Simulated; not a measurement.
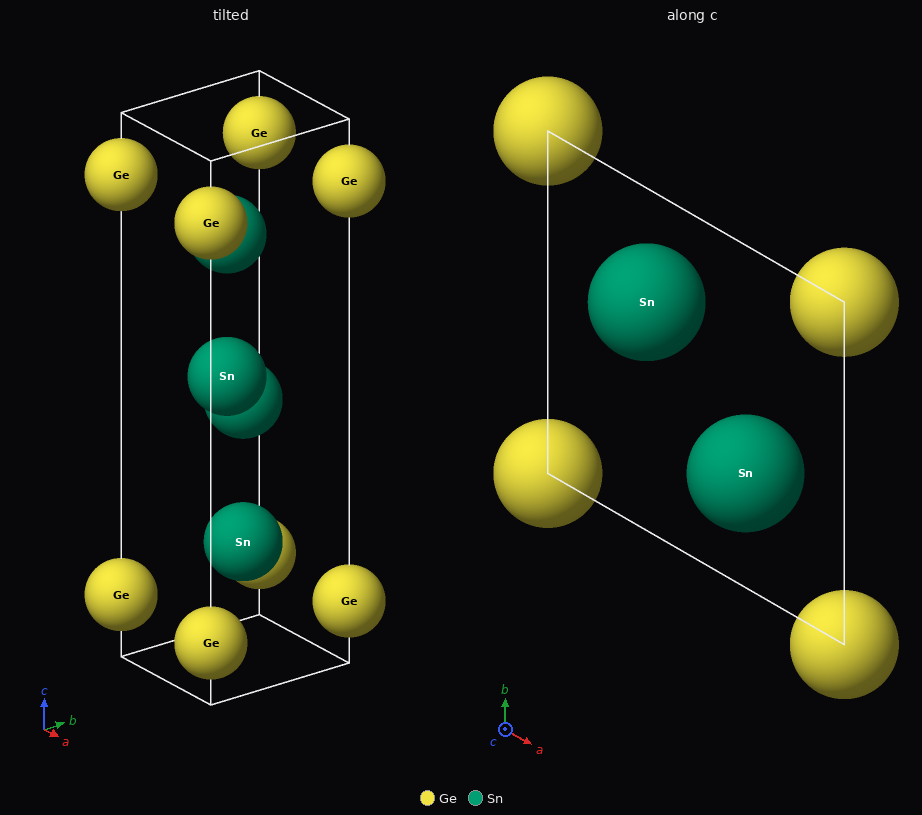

A spheres-only rendering, viewed slightly off an axis and along the c axis. The lines enclose the conventional unit cell; boundary atoms appear with their images.

Sn₂Ge, space group P-3m1 (No. 164), a = 4.454 Å, b = 4.454 Å, c = 10.839 Å, α = 90.00°, β = 90.00°, γ = 120.00°. The model was built from a structure type filled with these elements by a generator (whether the compound takes this form wasn't checked). Earlier steps of the study, as a rule a relaxation of our own, may have changed the cell and positions, so they can lie some per cent off the listed ones. It went into a calculation with the program.

This one geometry was computed with an electronic-structure code (DFT, plane waves, PAW) at four levels of theory: PBE, r2SCAN, PBE with spin-orbit coupling and HSE06. It was relaxed beforehand with r2SCAN.

### Which level gives the highest pressure at this volume, and what does that say about its equilibrium volume?

Highest: PBE (1.8 GPa) and PBE with spin-orbit coupling (1.8 GPa), which points to the largest equilibrium volume. Lowest, with the smallest volume: r2SCAN (0.0 GPa) and HSE06 (-0.1 GPa). Levels within 0.5 GPa of each other can't be told apart.

### How does the band gap change with the level of theory?

PBE: a metal; r2SCAN: a metal; HSE06: a metal; PBE with spin-orbit coupling: a gap of 0.18 eV, indirect.

### Collect the results in a table.

| level | cutoff (eV) | k-mesh of the run's cell | gap (eV) | pressure (GPa) |
| --- | --- | --- | --- | --- |
| PBE | 420 | 6×6×2 | metal | 1.8 |
| r2SCAN | 500 | 6×6×2 | metal | 0.0 |
| PBE with spin-orbit coupling | 420 | 6×6×2 | 0.18 | 1.8 |
| HSE06 | 420 | 6×6×2 | metal | -0.1 |

Gaps are taken on the k-mesh, the band path or extra points of each run.

Cost: 4 timed runs behind this (inputs of 6 atoms) took 9.4 s to 5.1 min of wall time each, on 4 threads of Arm Neoverse N1. Among them: r2SCAN single point, 9.4 s; PBE band structure, 9.8 s; HSE06 single point, 5.1 min. Launch command: `dft run input.yaml --threads 4 --pin off --max-ram 6451MiB --backend cpu --events-out ev --progress --plain --runs-dir out`. Each time covers all that its run computed. The hosts were shared, so the times are rough. The program was a development build.
